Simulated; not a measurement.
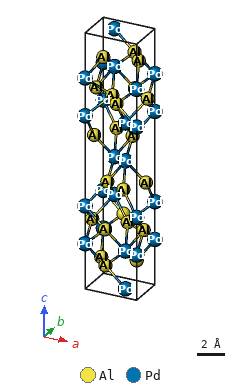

This is the input geometry for a relaxation of solid Al₃Pd₂ (built on the corundum_167 type). The picture is a ball-and-stick view of the conventional cell (3 times the calculation's cell), seen slightly off an axis. Lengths and directions refer to the drawn axes.

Case: corundum type (R-3c, No. 167).

The calculation used an electronic-structure code, DFT PBE, scalar-relativistic, plane waves, PAW.

Input
```yaml
crystal:
  lattice:
    - [2.7298863681, 1.5761006295, 6.5985031226]
    - [-2.7298863681, 1.5761006295, 6.5985031226]
    - [0.0, -3.152201259, 6.5985031226]
  atoms:
    - { symbol: Al, position: [0.6395776455, 0.8604223545, 0.25] }
    - { symbol: Al, position: [0.25, 0.6395776455, 0.8604223545] }
    - { symbol: Al, position: [0.8604223545, 0.25, 0.6395776455] }
    - { symbol: Al, position: [0.3604223545, 0.1395776455, 0.75] }
    - { symbol: Al, position: [0.75, 0.3604223545, 0.1395776455] }
    - { symbol: Al, position: [0.1395776455, 0.75, 0.3604223545] }
    - { symbol: Pd, position: [0.3237060431, 0.3237060431, 0.3237060431] }
    - { symbol: Pd, position: [0.1762939569, 0.1762939569, 0.1762939569] }
    - { symbol: Pd, position: [0.6762939569, 0.6762939569, 0.6762939569] }
    - { symbol: Pd, position: [0.8237060431, 0.8237060431, 0.8237060431] }
basis:
  ecutwfc: 420
kpoints:
  mp_grid: { grid: [12, 12, 12] }
hamiltonian:
  xc: pbe
scf:
  occupations: { method: gaussian, width: 0.1 }
output:
  forces: true
  stress: true
  eigenvalues: true
relax:
  adjacent_minimum: "off"
  f_tol: 0.01
  max_steps: 80
  cell: { stress_tol: 0.05 }
```

Launched with:
```bash
dft run input.yaml --threads 1 --pin off --max-ram 2560MiB --backend cpu --events-out ev --progress --plain --runs-dir out
```

Where does the relaxation end?

No atom moves by more than 0.005 Å relative to the cell. Cell: a = b 5.460 → 5.439 Å (−0.4 %), c 19.796 → 19.923 Å (+0.6 %). Volume −0.1 %. The space group stays R-3c (No. 167). After 3 accepted moves (4 points after the start) the energy has fallen by 2.4 meV per cell of the calculation. The largest force component goes from 0.023 to 0.0013 eV/Å. The pressure goes from 0.01 to −0.03 GPa. The SCF was repeated once at an unchanged geometry on a basis and grid sized afresh for the cell, which shifted the energy by less than 0.05 meV per cell of the calculation at most. The run took 7.9 min on 1 thread of Arm Neoverse V1, with other jobs on the host, peak memory 1.3 GiB.

Final geometry:

```
CELL_PARAMETERS angstrom
2.71931 1.56999 6.64111
-2.71931 1.56999 6.64111
0.00000 -3.13999 6.64111
ATOMIC_POSITIONS crystal
Al 0.63961 0.86039 0.25000
Al 0.25000 0.63961 0.86039
Al 0.86039 0.25000 0.63961
Al 0.36039 0.13961 0.75000
Al 0.75000 0.36039 0.13961
Al 0.13961 0.75000 0.36039
Pd 0.32379 0.32379 0.32379
Pd 0.17621 0.17621 0.17622
Pd 0.67621 0.67621 0.67621
Pd 0.82379 0.82379 0.82379
```
